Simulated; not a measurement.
## Geometry relaxation, with input and output: Ge

System: Ge (I4/mmm, 1 atom in the cell).
Method: DFT PBE, scalar-relativistic, plane waves, PAW, no spin polarisation.

The structure was made by a generator, so it may or may not be a known phase. Figures and captions count atoms from 1; the log counts them from 0 in places.

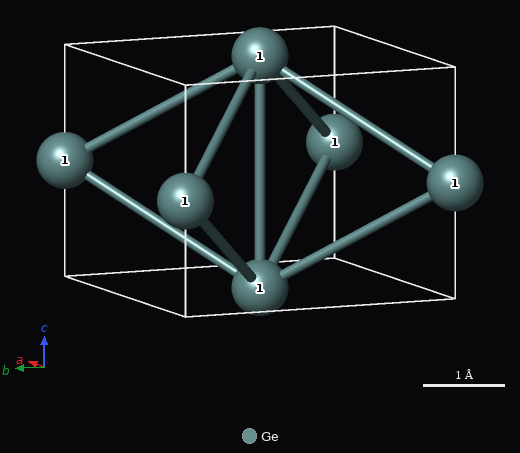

**Figure 1.** The structure as given in the input (ball-and-stick view of the cell 2 times as large as that of the calculation, set on its symmetry axes, seen at an oblique angle; atoms are numbered from 1 in the order of the input).

Summary:

```csv
quantity,value
outcome,converged
space group (tolerance 0.01 Å),I4/mmm (139)
electrons treated,14
free energy,−4294.6616 eV
Fermi energy,10.724 eV
gap on the k-point mesh,none (metallic)
pressure,0.01 GPa
final volume,19.38 Å³
largest force (length of the vector) at the end,under 0.001 eV/Å
final cell,"a = 2.950 Å, b = 2.950 Å, c = 2.950 Å, α = 105.08°, β = 105.08°, γ = 118.67°"
hardware,"1 thread of Arm Neoverse V2, 24 GiB of memory available, shared host"
wall time,91 s
peak memory,0.54 GiB
```

Input:
```yaml
crystal:
  lattice:
    - [-1.8236797979, 1.8236797979, 1.4481252011]
    - [1.8236797979, -1.8236797979, 1.4481252011]
    - [1.8236797979, 1.8236797979, -1.4481252011]
  atoms:
    - { symbol: Ge, position: [0.5, 0.5, 0.0] }
basis:
  ecutwfc: 420
kpoints:
  mp_grid: { grid: [24, 24, 24] }
hamiltonian:
  xc: pbe
scf:
  occupations: { method: gaussian, width: 0.1 }
output:
  forces: true
  stress: true
  eigenvalues: true
  write_density: true
  write_potential: true
  elf: true
  volumetric_format: npy
relax:
  adjacent_minimum: "off"
  f_tol: 0.01
  max_steps: 80
  cell: { stress_tol: 0.05 }
```

Run as:
```bash
dft run input.yaml --threads 1 --pin off --max-ram 2560MiB --backend cpu --events-out ev --progress --plain --runs-dir out
```

What the program printed:
```
Engine: dft, aarch64-unknown-linux-gnu
Pseudopotentials: kind: paw
Pseudopotential: Ge, paw, valence charge 14, recommended cutoff 420 eV (normal), Ge.paw
Functional definition: PBE
  parameter kappa = 0.804
  parameter beta = 0.06672455060314922
  exchange = pbe_x(kappa = kappa, mu = beta*pi^2/3)
  correlation = pbe_c(beta = beta)
Crystal: 1 atoms, lattice volume = 19.265 Å³
Basis set: ecut = 420 eV, 361 PW (Γ), exchange–correlation on 40×40×40 points (8 copies of the dense FFT grid, shifted against one another)
Bands: 11, of which v1, the nominal top of the filled ones, is band 7 counted from 1 (6 counted from 0)
Symmetry: 16 space group operations
Space group: I4/mmm (ITA 139), of the structure as read, at distance tolerance 2.7e-5 Å
k-points: 1063 of 13824
Non-local potential: Ge, projectors of the file, l = 0: 2, l = 1: 2, l = 2: 3, l = 3: 1
PAW form: soft (Blöchl's): semilocal exchange-correlation on the pseudo side does not see the compensation charge
PAW one-centre angular grid: Ge, 590 points (default); XC on 64 Gauss nodes
Initial density: superposition of atomic densities (neutral atoms: chi_scale 0, normalization atom), corrected by the library's trained network
Initial wavefunctions: pseudopotential atomic-orbital guess
Functional: x = pbe(κ = 0.804, μ = 0.2195149727645171), c = pbe(β = 0.06672455060314922)
SCF iter   1: F=—  HF=-4294.658982 eV  |F-HF|=—  |Δ(HF+E_count)|=         —  Δρ=8.61e-4  dr2=7.88e-5  ethr=1.77e-3  ⟨swp⟩=5.1  Hψ=65259  notcnv=0
preconditioner: auto → none  [metal: Δε(μ)=0.014 eV  Ē_g=26.977 eV  σ=0.100 eV  W_gap=0.08  n_scr=4 (ndim 8)  ℏωp=31.7 eV  f_vac=0.000  D(μ)=0.41/eV (n_scr^D=0)  sad-step TF]
SCF iter   2: F=—  HF=-4294.658825 eV  |F-HF|=—  |Δ(HF+E_count)|=   1.57e-4  Δρ=5.49e-4  dr2=3.33e-5  ethr=5.63e-7  ⟨swp⟩=2.0  Hψ=26848  notcnv=0
SCF iter   3: F=—  HF=-4294.658843 eV  |F-HF|=—  |Δ(HF+E_count)|=   1.79e-5  Δρ=1.71e-4  dr2=2.88e-6  ethr=2.38e-7  ⟨swp⟩=2.5  Hψ=18430  notcnv=0
SCF iter   4: F=—  HF=-4294.658846 eV  |F-HF|=—  |Δ(HF+E_count)|=   2.75e-6  Δρ=3.46e-5  dr2=2.01e-7  ethr=2.05e-8  ⟨swp⟩=3.0  Hψ=18978  notcnv=0
iter 5 did not close the SCF: its close was put off for the readings that it lacked (scf_convergence_deferred on its scf_iter line)
SCF iter   5: F=-4294.658846 eV  HF=-4294.658846 eV  |F-HF|=2.66e-9  |Δ(HF+E_count)|=   1.37e-7  Δρ=4.87e-6  dr2=4.05e-9  ethr=1.44e-9  ⟨swp⟩=2.0  Hψ=18901  notcnv=0
SCF iter   6: F=-4294.658846 eV  HF=-4294.658846 eV  |F-HF|=1.91e-11  |Δ(HF+E_count)|=  4.74e-10  Δρ=2.69e-7  dr2=7.19e-12  ethr=2.89e-11  ⟨swp⟩=4.4  Hψ=56889  notcnv=0
SCF 1 converged in 6 iterations: F = -4294.658846 eV  dr2 = 7.19e-12
  greatest PAW one-centre occupation: 0.998 electrons in one spin orbital (limit 2), on the Ge atom at site 0 (counted from 0), in its partial waves of l = 2
relax step   1: F+E_penalty+E_count = -4294.65884590 eV  Δ(F+E_penalty+E_count) = +0.000e0 eV  max|allowed force component| = 0.000e0 eV/Å  Δτ_max = 0.0000 Å  P = +0.767 GPa  Ω = 19.265 Å³  (6 SCF iters, dr2 threshold 1.00e-7 eV, accepted)
Crystal: 1 atoms, lattice volume = 19.527 Å³
Initial density: handed on by an earlier stage of this run
Initial wavefunctions: those handed on with the density
iter 1 solved again at ethr=3.40e-7 eV; its pass at ethr=3.10e-3 eV (dr2=4.77e-5 eV) is discarded
SCF iter   1: F=—  HF=-4294.660293 eV  |F-HF|=—  |Δ(HF+E_count)|=         —  Δρ=4.80e-4  dr2=4.69e-5  ethr=3.40e-7  ⟨swp⟩=2.0  Hψ=88907  notcnv=0
preconditioner: auto → none  [metal: Δε(μ)=0.004 eV  Ē_g=26.893 eV  σ=0.100 eV  W_gap=0.02  n_scr=4 (ndim 8)  ℏωp=31.4 eV  f_vac=0.000  D(μ)=0.46/eV (n_scr^D=0)]
SCF iter   2: F=—  HF=-4294.660268 eV  |F-HF|=—  |Δ(HF+E_count)|=   2.46e-5  Δρ=2.20e-4  dr2=8.33e-6  ethr=3.35e-7  ⟨swp⟩=1.0  Hψ=11693  notcnv=0
SCF iter   3: F=—  HF=-4294.660269 eV  |F-HF|=—  |Δ(HF+E_count)|=   4.98e-7  Δρ=2.10e-5  dr2=5.58e-8  ethr=7.14e-10  ⟨swp⟩=5.7  Hψ=60693  notcnv=0
SCF iter   4: F=-4294.660269 eV  HF=-4294.660269 eV  |F-HF|=1.60e-8  |Δ(HF+E_count)|=   6.89e-9  Δρ=1.14e-5  dr2=1.18e-8  ethr=3.99e-10  ⟨swp⟩=7.9  Hψ=75493  notcnv=0
SCF 2 converged in 4 iterations: F = -4294.660269 eV  dr2 = 1.18e-8
relax step   2: F+E_penalty+E_count = -4294.66026893 eV  Δ(F+E_penalty+E_count) = -1.423e-3 eV  max|allowed force component| = 0.000e0 eV/Å  Δτ_max = 0.0000 Å  P = -0.201 GPa  Ω = 19.527 Å³  energy of the carried Pulay correction = -5.740e-5 eV  (4 SCF iters, dr2 threshold 1.00e-7 eV, accepted)
Crystal: 1 atoms, lattice volume = 19.487 Å³
iter 1 solved again at ethr=1.04e-7 eV; its pass at ethr=3.10e-3 eV (dr2=1.46e-5 eV) is discarded
SCF iter   1: F=—  HF=-4294.660919 eV  |F-HF|=—  |Δ(HF+E_count)|=         —  Δρ=3.00e-4  dr2=2.05e-5  ethr=1.04e-7  ⟨swp⟩=2.0  Hψ=86875  notcnv=0
preconditioner: auto → none  [metal: Δε(μ)=0.008 eV  Ē_g=26.899 eV  σ=0.100 eV  W_gap=0.05  n_scr=4 (ndim 8)  ℏωp=31.5 eV  f_vac=0.000  D(μ)=0.49/eV (n_scr^D=0)]
SCF iter   2: F=—  HF=-4294.660896 eV  |F-HF|=—  |Δ(HF+E_count)|=   2.28e-5  Δρ=1.25e-4  dr2=3.22e-6  ethr=1.04e-7  ⟨swp⟩=1.1  Hψ=11771  notcnv=0
SCF iter   3: F=-4294.660896 eV  HF=-4294.660896 eV  |F-HF|=1.05e-8  |Δ(HF+E_count)|=   3.72e-7  Δρ=1.54e-5  dr2=2.48e-8  ethr=7.14e-10  ⟨swp⟩=6.0  Hψ=60769  notcnv=0
SCF 3 converged in 3 iterations: F = -4294.660896 eV  dr2 = 2.48e-8
relax step   3: F+E_penalty+E_count = -4294.66089570 eV  Δ(F+E_penalty+E_count) = -6.268e-4 eV  max|allowed force component| = 0.000e0 eV/Å  Δτ_max = 0.0000 Å  P = -0.134 GPa  Ω = 19.487 Å³  energy of the carried Pulay correction = -4.928e-5 eV  (3 SCF iters, dr2 threshold 1.00e-7 eV, accepted)
Crystal: 1 atoms, lattice volume = 19.430 Å³
iter 1 solved again at ethr=4.01e-7 eV; its pass at ethr=3.10e-3 eV (dr2=5.61e-5 eV) is discarded
SCF iter   1: F=—  HF=-4294.661411 eV  |F-HF|=—  |Δ(HF+E_count)|=         —  Δρ=4.76e-4  dr2=4.93e-5  ethr=4.01e-7  ⟨swp⟩=2.4  Hψ=95024  notcnv=0
preconditioner: auto → none  [metal: Δε(μ)=0.010 eV  Ē_g=26.915 eV  σ=0.100 eV  W_gap=0.06  n_scr=4 (ndim 8)  ℏωp=31.5 eV  f_vac=0.000  D(μ)=0.53/eV (n_scr^D=0)]
SCF iter   2: F=—  HF=-4294.661389 eV  |F-HF|=—  |Δ(HF+E_count)|=   2.17e-5  Δρ=2.15e-4  dr2=8.80e-6  ethr=3.52e-7  ⟨swp⟩=1.0  Hψ=11693  notcnv=0
SCF iter   3: F=-4294.661390 eV  HF=-4294.661390 eV  |F-HF|=5.79e-8  |Δ(HF+E_count)|=   2.65e-7  Δρ=2.82e-5  dr2=7.69e-8  ethr=7.14e-10  ⟨swp⟩=6.4  Hψ=65186  notcnv=0
SCF 4 converged in 3 iterations: F = -4294.661390 eV  dr2 = 7.69e-8
relax step   4: F+E_penalty+E_count = -4294.66138959 eV  Δ(F+E_penalty+E_count) = -4.939e-4 eV  max|allowed force component| = 0.000e0 eV/Å  Δτ_max = 0.0000 Å  P = -0.094 GPa  Ω = 19.430 Å³  energy of the carried Pulay correction = -3.781e-5 eV  (3 SCF iters, dr2 threshold 1.00e-7 eV, accepted)
Crystal: 1 atoms, lattice volume = 19.374 Å³
Basis set: ecut = 420 eV, 357 PW (Γ), exchange–correlation on 40×40×40 points (8 copies of the dense FFT grid, shifted against one another)
iter 1 solved again at ethr=7.11e-8 eV; its pass at ethr=3.10e-3 eV (dr2=9.96e-6 eV) is discarded
SCF iter   1: F=—  HF=-4294.661512 eV  |F-HF|=—  |Δ(HF+E_count)|=         —  Δρ=2.54e-4  dr2=1.25e-5  ethr=7.11e-8  ⟨swp⟩=2.6  Hψ=90643  notcnv=0
preconditioner: auto → none  [metal: Δε(μ)=0.005 eV  Ē_g=26.933 eV  σ=0.100 eV  W_gap=0.03  n_scr=4 (ndim 8)  ℏωp=31.6 eV  f_vac=0.000  D(μ)=0.50/eV (n_scr^D=0)]
SCF iter   2: F=—  HF=-4294.661497 eV  |F-HF|=—  |Δ(HF+E_count)|=   1.51e-5  Δρ=1.22e-4  dr2=2.34e-6  ethr=7.11e-8  ⟨swp⟩=1.4  Hψ=12841  notcnv=0
SCF iter   3: F=—  HF=-4294.661498 eV  |F-HF|=—  |Δ(HF+E_count)|=   3.92e-7  Δρ=2.23e-5  dr2=5.64e-8  ethr=1.67e-8  ⟨swp⟩=2.2  Hψ=19280  notcnv=0
SCF iter   4: F=-4294.661498 eV  HF=-4294.661498 eV  |F-HF|=2.50e-9  |Δ(HF+E_count)|=   4.61e-8  Δρ=7.23e-6  dr2=5.28e-9  ethr=3.92e-10  ⟨swp⟩=7.8  Hψ=71647  notcnv=0
SCF 5 converged in 4 iterations: F = -4294.661498 eV  dr2 = 5.28e-9
relax step   5: F+E_penalty+E_count = -4294.66149764 eV  Δ(F+E_penalty+E_count) = -1.081e-4 eV  max|allowed force component| = 0.000e0 eV/Å  Δτ_max = 0.0000 Å  P = -0.014 GPa  Ω = 19.374 Å³  energy of the carried Pulay correction = -2.613e-5 eV  (4 SCF iters, dr2 threshold 5.49e-8 eV, accepted)
Crystal: 1 atoms, lattice volume = 19.376 Å³
iter 1 solved again at ethr=1.99e-9 eV; its pass at ethr=3.10e-3 eV (dr2=2.79e-7 eV) is discarded
SCF iter   1: F=—  HF=-4294.661514 eV  |F-HF|=—  |Δ(HF+E_count)|=         —  Δρ=4.14e-5  dr2=3.98e-7  ethr=1.99e-9  ⟨swp⟩=2.8  Hψ=89191  notcnv=0
preconditioner: auto → none  [metal: Δε(μ)=0.002 eV  Ē_g=26.933 eV  σ=0.100 eV  W_gap=0.01  n_scr=4 (ndim 8)  ℏωp=31.6 eV  f_vac=0.000  D(μ)=0.50/eV (n_scr^D=0)]
SCF iter   2: F=—  HF=-4294.661499 eV  |F-HF|=—  |Δ(HF+E_count)|=   1.49e-5  Δρ=1.81e-5  dr2=6.73e-8  ethr=1.99e-9  ⟨swp⟩=1.0  Hψ=11738  notcnv=0
SCF iter   3: F=—  HF=-4294.661499 eV  |F-HF|=—  |Δ(HF+E_count)|=   4.45e-9  Δρ=2.67e-6  dr2=7.65e-10  ethr=4.81e-10  ⟨swp⟩=1.6  Hψ=13605  notcnv=0
SCF iter   4: F=—  HF=-4294.661499 eV  |F-HF|=—  |Δ(HF+E_count)|=  4.86e-10  Δρ=1.02e-6  dr2=1.06e-10  ethr=5.46e-12  ⟨swp⟩=2.0  Hψ=19130  notcnv=0
SCF iter   5: F=-4294.661499 eV  HF=-4294.661499 eV  |F-HF|=0.00e0  |Δ(HF+E_count)|=  3.82e-11  Δρ=1.86e-7  dr2=3.76e-12  ethr=1.00e-12  ⟨swp⟩=3.0  Hψ=46176  notcnv=0
SCF 6 converged in 5 iterations: F = -4294.661499 eV  dr2 = 3.76e-12
relax step   6: F+E_penalty+E_count = -4294.66149949 eV  Δ(F+E_penalty+E_count) = -1.847e-6 eV  max|allowed force component| = 0.000e0 eV/Å  Δτ_max = 0.0000 Å  P = -0.001 GPa  Ω = 19.376 Å³  energy of the carried Pulay correction = -2.636e-5 eV  (5 SCF iters, accepted)
Initial wavefunctions: pseudopotential atomic-orbital guess (no wavefunctions were taken with the density)
iter 1 solved again at ethr=6.64e-8 eV; its pass at ethr=3.10e-3 eV (dr2=9.30e-6 eV) is discarded
SCF iter   1: F=—  HF=-4294.660475 eV  |F-HF|=—  |Δ(HF+E_count)|=         —  Δρ=1.14e-3  dr2=5.34e-6  ethr=6.64e-8  ⟨swp⟩=2.9  Hψ=92936  notcnv=0
SCF iter   2: F=—  HF=-4294.661284 eV  |F-HF|=—  |Δ(HF+E_count)|=   8.09e-4  Δρ=5.72e-4  dr2=1.33e-6  ethr=3.81e-8  ⟨swp⟩=1.1  Hψ=11806  notcnv=0
SCF iter   3: F=—  HF=-4294.661552 eV  |F-HF|=—  |Δ(HF+E_count)|=   2.69e-4  Δρ=1.11e-5  dr2=1.12e-8  ethr=9.52e-9  ⟨swp⟩=1.0  Hψ=11693  notcnv=0
SCF iter   4: F=—  HF=-4294.661552 eV  |F-HF|=—  |Δ(HF+E_count)|=   3.01e-8  Δρ=1.17e-6  dr2=8.99e-11  ethr=8.03e-11  ⟨swp⟩=2.0  Hψ=19131  notcnv=0
SCF iter   5: F=—  HF=-4294.661552 eV  |F-HF|=—  |Δ(HF+E_count)|=  2.64e-11  Δρ=3.48e-7  dr2=1.91e-11  ethr=1.00e-12  ⟨swp⟩=5.0  Hψ=40418  notcnv=0
SCF iter   6: F=-4294.661552 eV  HF=-4294.661552 eV  |F-HF|=9.09e-13  |Δ(HF+E_count)|=    0.00e0  Δρ=2.63e-8  dr2=3.71e-14  ethr=1.00e-12  ⟨swp⟩=5.0  Hψ=39723  notcnv=0
SCF 7 converged in 6 iterations: F = -4294.661552 eV  dr2 = 3.71e-14
relax step   7: F+E_penalty+E_count = -4294.66155232 eV  Δ(F+E_penalty+E_count) = -5.283e-5 eV  max|allowed force component| = 0.000e0 eV/Å  Δτ_max = 0.0000 Å  P = +0.006 GPa  Ω = 19.376 Å³  stress off target by 2.88e-2 GPa  SCF on the basis re-selected at this cell (its energy is not comparable with the rows above)  (6 SCF iters)
```

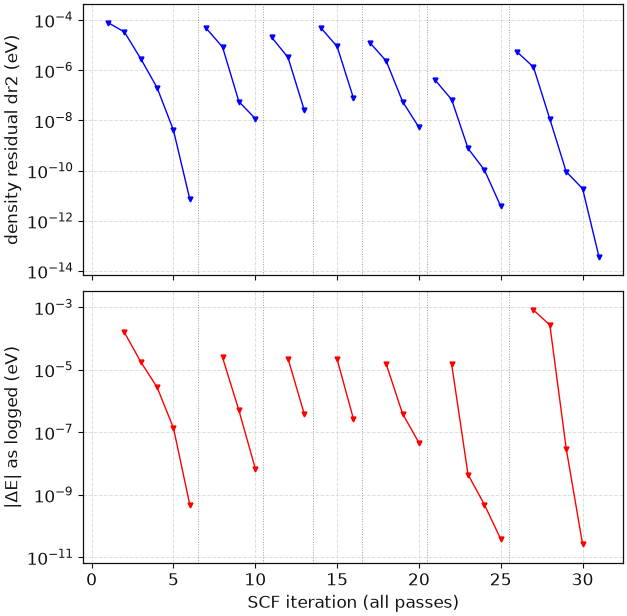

**Figure 2.** Convergence of the self-consistent field: density residual dr2 and size of the energy change against the SCF iteration. The dotted lines part the SCF passes of the relaxation: geometry steps, rejected trials and re-solves on a re-selected basis. The 7 passes take 3 to 6 iterations each, 31 in all.

```
basis re-selected at this cell: Δ(F+E_penalty+E_count) = -5.283e-5 eV, ΔP = +0.007 GPa vs the last step (what re-selecting the basis moved, of the pressure what is left beyond the Pulay correction that the steps carried, after the strain that the cell walked since its last selection, with what the two solves' SCF thresholds leave and, on support functions, any second-order correction that the steps lacked; it is no measure of the basis error at this ecutwfc). This SCF's stress stands 2.88e-2 GPa from its target on what of the cell is left free (relax.cell.stress_tol is 5.00e-2 GPa) and its largest allowed force component is 0.00e0 eV/Å (relax.f_tol is 1.00e-2 eV/Å): within both
SCF converged after 6 iterations
Free energy (F): -4294.661552 eV
Harris-Foulkes:  -4294.661552 eV  (|F-HF|=9.09e-13)
Internal energy: -4294.659041 eV  (E = F + TS)
E sigma→0 (E₀):  -4294.660297 eV
Entropy (-TS):   -0.002511 eV (-2.511 meV/atom)
Fermi energy:    10.724309 eV
--- Per-component energies (eV) ---
  E_band       = -118.190283
  E_kinetic    = 109.893137
  E_local      = -2151.517467  (includes V_loc(G=0)·N_el)
  E_nonlocal   = 414.909628
  E_hartree    = 939.367311
  E_xc         = -75.480422
  E_vxc        = -64.350027  (∫ρ·V_xc dr)
  E_paw        = -2016.033423  (= ΣΔE_a)
  E_vpaw       = -305.860503  (= ΣTr[D̂ρ^β])
  E_aug_tail   = 0.000326  (compensation charges beyond the density's cutoff)
  E_ewald      = -1515.798132
  E_smearing   = -0.002511  (= −TS)
  E_closure    = 0.000000  (closes the sum)
  Σ components = -4294.661552   (vs F -4294.661552, Δ=0.00e0)
--- Forces (eV/Å), atoms counted from 1 ---
  atom   1  Ge     0.00000000    -0.00000000     0.00000000
  max |Σ_I F_I| component: 1.26e-29 eV/Å
--- Stress (GPa, compression-positive) ---
       -0.005219      -0.000000       0.000000
       -0.000000      -0.005219       0.000000
        0.000000      -0.000000       0.028808
  P = ⅓ Tr σ = 0.0061 GPa (0.061 kbar)
--- Band table (eV; the first three rows and the last of 1063) ---
  k-point 0: bands = ["-14.0465", "-14.0103", "-14.0103", "-13.9957", "-13.9358", "-2.2537", "18.7138", "18.7138", "20.7620", "22.8160", "24.6955"]
  k-point 1: bands = ["-14.0455", "-14.0106", "-14.0087", "-13.9962", "-13.9362", "-2.2141", "18.1733", "18.7322", "20.6413", "23.1121", "24.7588"]
  k-point 2: bands = ["-14.0425", "-14.0114", "-14.0039", "-13.9976", "-13.9374", "-2.0953", "16.9673", "18.7855", "20.3188", "23.5904", "24.7914"]
  k-point 1062: bands = ["-14.0687", "-14.0353", "-13.9220", "-13.9220", "-13.9020", "7.0336", "9.0857", "9.0857", "13.2996", "14.2538", "17.2620"]
--- Relaxed structure (6 steps of the walk, 6 accepted, 1 SCFs on fresh bases) ---
  F+E_penalty+E_count = -4294.66155232 eV   max|allowed force component| = 0.000e0 eV/Å   (the final SCF, on the basis selected at the relaxed cell)
  cell:  # Å, volume = 19.3755 Å³
    - [-1.7943322395455101, 1.7943322395455101, 1.5044838243882173]
    - [1.7943322395455101, -1.7943322395455101, 1.5044838243882173]
    - [1.7943322395455101, 1.7943322395455101, -1.5044838243882173]
  atoms:
    - { symbol: Ge, position: [0.49999999999999994, 0.49999999999999994, -5.6107275807174995e-34] }
```

Trajectory as extended XYZ (Å, eV, eV/Å), 7 frames, from step=1 to step=7:
```
1
Lattice="-1.8237 1.8237 1.4481 1.8237 -1.8237 1.4481 1.8237 1.8237 -1.4481" Properties=species:S:1:pos:R:3:forces:R:3 step=1 energy=-4294.65885 pressure_GPa=0.77
Ge    0.0000    0.0000    1.4481    0.0000   0.0000   0.0000
1
Lattice="-1.8246 1.8246 1.4664 1.8246 -1.8246 1.4664 1.8246 1.8246 -1.4664" Properties=species:S:1:pos:R:3:forces:R:3 step=2 energy=-4294.66027 pressure_GPa=-0.20
Ge    0.0000    0.0000    1.4664    0.0000   0.0000   0.0000
1
Lattice="-1.8166 1.8166 1.4763 1.8166 -1.8166 1.4763 1.8166 1.8166 -1.4763" Properties=species:S:1:pos:R:3:forces:R:3 step=3 energy=-4294.66090 pressure_GPa=-0.13
Ge    0.0000    0.0000    1.4763    0.0000   0.0000   0.0000
1
Lattice="-1.8019 1.8019 1.4961 1.8019 -1.8019 1.4961 1.8019 1.8019 -1.4961" Properties=species:S:1:pos:R:3:forces:R:3 step=4 energy=-4294.66139 pressure_GPa=-0.09
Ge    0.0000    0.0000    1.4961    0.0000   0.0000   0.0000
1
Lattice="-1.7930 1.7930 1.5066 1.7930 -1.7930 1.5066 1.7930 1.7930 -1.5066" Properties=species:S:1:pos:R:3:forces:R:3 step=5 energy=-4294.66150 pressure_GPa=-0.01
Ge    0.0000    0.0000    1.5066    0.0000   0.0000   0.0000
1
Lattice="-1.7943 1.7943 1.5045 1.7943 -1.7943 1.5045 1.7943 1.7943 -1.5045" Properties=species:S:1:pos:R:3:forces:R:3 step=6 energy=-4294.66150 pressure_GPa=-0.00
Ge    0.0000    0.0000    1.5045    0.0000   0.0000   0.0000
1
Lattice="-1.7943 1.7943 1.5045 1.7943 -1.7943 1.5045 1.7943 1.7943 -1.5045" Properties=species:S:1:pos:R:3:forces:R:3 step=7 energy=-4294.66155 pressure_GPa=0.01
Ge    0.0000    0.0000    1.5045    0.0000   0.0000   0.0000
```

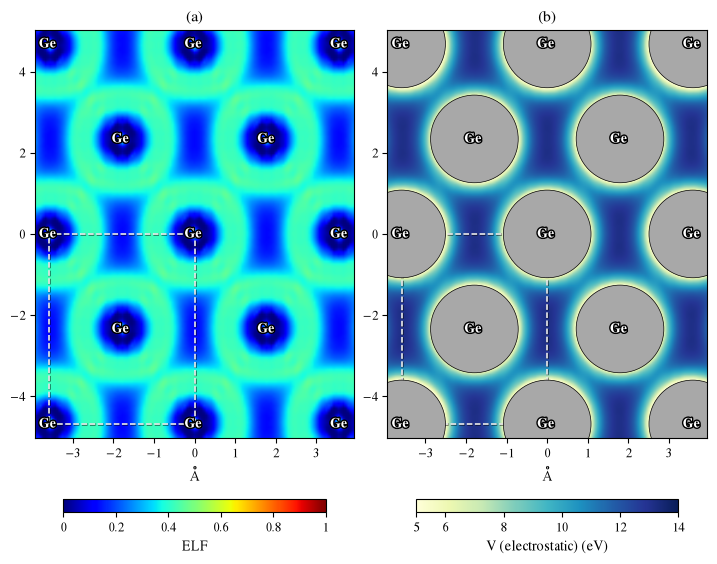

**Figure 3.** (a) electron localisation function; (b) electrostatic potential energy of an electron on the (101) plane of the conventional cell. Grey discs, where drawn, cover atomic cores. The section cuts through Ge sites. Ge–Ge (2.95 Å): the ELF is about 0.40 at the midpoint, which marks metallic bonding. Outside the cores the potential energy rises away from the atoms and is highest about 1.8 Å from the nearest atoms; outside the discs it spans about 8 eV, and its zero is arbitrary. In a PAW calculation such maps are meaningful between the atoms, not at the nuclei.
